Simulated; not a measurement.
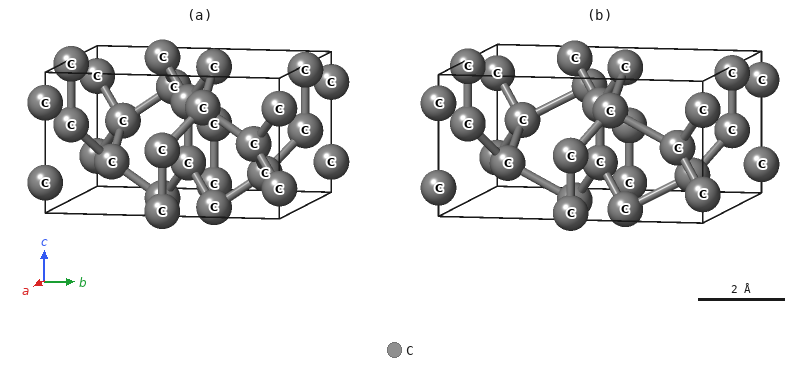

The structure of crystalline C (a generated structure, set up in I4_122) (coarse preliminary run) before (left) and after (right) a relaxation, at one scale.

A ball-and-stick model of the conventional cell (2 times the calculation's cell), seen slightly off an axis. Lengths and directions refer to the drawn axes.

Level of theory: DFT PBE, scalar-relativistic, plane waves, PAW.

The input:
```yaml
crystal:
  lattice:
    - [-2.80045085, 2.80045085, 1.65214939]
    - [2.80045085, -2.80045085, 1.65214939]
    - [2.80045085, 2.80045085, -1.65214939]
  atoms:
    - { symbol: C, position: [0.78413379, 0.78413379, 0.0] }
    - { symbol: C, position: [0.53413379, 0.03413379, 0.5] }
    - { symbol: C, position: [0.64157299, 0.64157299, 0.28314599] }
    - { symbol: C, position: [0.35842701, 0.35842701, 0.71685401] }
    - { symbol: C, position: [0.39157299, 0.60842701, 0.5] }
    - { symbol: C, position: [0.10842701, 0.89157299, 0.5] }
    - { symbol: C, position: [0.21586621, 0.21586621, 0.0] }
    - { symbol: C, position: [0.96586621, 0.46586621, 0.5] }
basis:
  ecutwfc: 420
kpoints:
  mp_grid: { grid: [6, 6, 6] }
hamiltonian:
  xc: pbe
scf:
  occupations: { method: gaussian, width: 0.1 }
  lower_state_search: "off"
output:
  forces: true
  stress: true
  eigenvalues: true
relax:
  adjacent_minimum: "off"
  f_tol: 0.04
  max_steps: 70
  cell: { stress_tol: 0.4 }
```

Launched with:
```bash
dft run input.yaml --threads 1 --pin off --max-ram 2560MiB --backend cpu --events-out ev --progress --plain --runs-dir out
```

Q: Summarise the run.

A: The largest moves relative to the cell, 0.17 Å, are those of C3, C4, C5 and C6. C4 goes along [1 1 0]. The volume changes by +28.4 %, with a = b 5.601 → 6.321 Å (+12.9 %), c 3.304 → 3.332 Å (+0.9 %). Some distances before and after: C3–C5 1.469 → 1.808 Å, C1–C7 1.427 → 1.349 Å, C1–C3 1.463 → 1.481 Å. Bond angles that change, for instance: C5–C4–C6 108.4° → 102.3°, C5–C2–C6 100.1° → 95.9°, C1–C4–C7 79.9° → 84.1°. The space group stays I4_122 (No. 98). The energy falls by 512 meV per atom in 8 accepted moves (10 points after the start). Largest force component: 4.2 eV/Å at the start, 0.022 eV/Å at the end. The pressure goes from 53.97 to 0.12 GPa. The SCF was repeated twice at an unchanged geometry on a basis and grid sized afresh for the cell, which shifted the energy by 25.0 meV per atom at most.

The PBE cell relaxation behind this (8 atoms in its input) took 13 s of wall time on one thread of AMD EPYC 9R45 (Zen 5), with a peak memory of 0.41 GiB. The host was shared, and the program was a development build.
